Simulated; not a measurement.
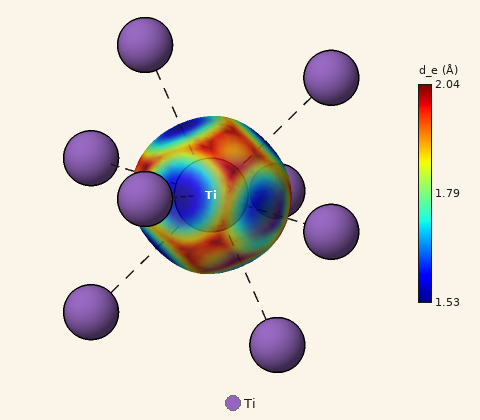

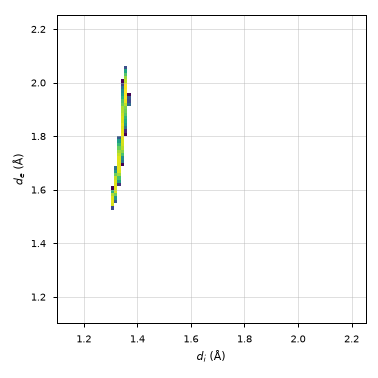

Hirshfeld surface computed for one Ti atom in Ti in space group Im-3m, coloured by d_e. Dashed lines lead to the closest neighbours outside. The second picture is its fingerprint plot, coloured by area on a logarithmic scale (dark little, yellow much).

The surface is where the fragment's share of the procrystal density (the sum of the densities of spherically averaged neutral Hartree-Fock atoms) equals one half. d_i and d_e are the distances from the surface to the nearest nucleus inside and outside.

Source of the atomic positions: the input geometry of an electronic-structure calculation (not necessarily at equilibrium); the starting structure was generated, so it need not be a known form of this composition.

```cif
data_structure
_symmetry_space_group_name_H-M 'Im-3m'
_symmetry_Int_Tables_number 229
_cell_length_a 3.2806
_cell_length_b 3.2806
_cell_length_c 3.2806
_cell_angle_alpha 90.000
_cell_angle_beta 90.000
_cell_angle_gamma 90.000
_cell_volume 35.31
loop_
_atom_site_label
_atom_site_type_symbol
_atom_site_symmetry_multiplicity
_atom_site_Wyckoff_symbol
_atom_site_fract_x
_atom_site_fract_y
_atom_site_fract_z
_atom_site_occupancy
Ti1 Ti 2 a 0.00000 0.00000 0.00000 1
```

### What is the shortest distance from the fragment to an atom outside it?

Ti–Ti, 2.84 Å.

### How is the surface shared among contacts (nearest atom inside ··· nearest atom outside)?

Ti···Ti 100 %. The surface faces 14 neighbours with more than 2 % of its area each: 14 Ti.

### Give the size and shape of the surface.

It encloses about 10.0 Å³, has an area of about 23 Å² and a globularity of 1.00 (1 for a sphere).

### Where does the fingerprint reach closest to the origin?

The smallest d_i + d_e is about 2.8 Å, which belongs to the shortest contact, Ti···Ti at 2.84 Å; d_e runs from 1.53 to 2.04 Å.

Run time: the PBE single point behind this took 0.23 s (wall time) on 4 threads (processor not recorded). The program was a development build.
